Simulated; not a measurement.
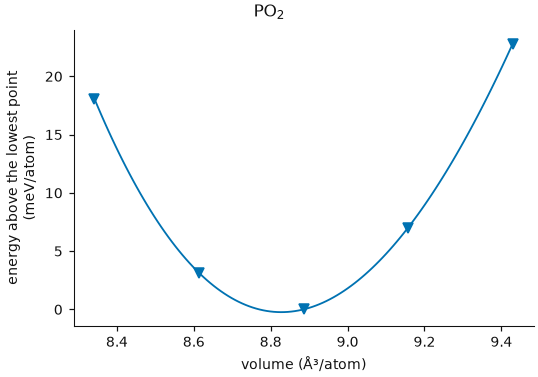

Plotted: energy above the lowest point against volume for PO₂, space group Fm-3m (No. 225) (one of a set of cubic test structures, which need not be the stable phase).

Method: equation of state of a cubic crystal from periodic Kohn-Sham density functional theory without spin, third-order Birch-Murnaghan fit to the free energies; pressure corrected for the finite basis (development build). Level: r2SCAN.

- structure type: fluorite
- atoms in cell: 3
- space group number: 225
- lattice centring: face-centred primitive
- k mesh: 12×12×12
- occupation method: Fermi–Dirac
- occupation width: 0.1 eV
- wave cutoff: 1050 eV
- datasets: hand-made PAW
- density tolerance: 1e−09 eV
- bands: 13
- density cutoff ratio: 5
- search for lower states: default
- xc grid level: 2

From this curve and the settings, what does the calculation give for the pressure at the same points?

The pressure falls from 12.6 GPa at volume 8.3415 Å³/atom to −11.6 GPa at 9.4295 Å³/atom, and changes sign near 8.83 Å³/atom.

```tsv
volume (Å³/atom)	pressure (GPa)
8.3415	12.6
8.6135	5.2
8.8855	-1.3
9.1575	-6.8
9.4295	-11.6
```

Keep in mind: cubic model structure, not the ambient form; modest k-mesh, values are not fully converged in k.
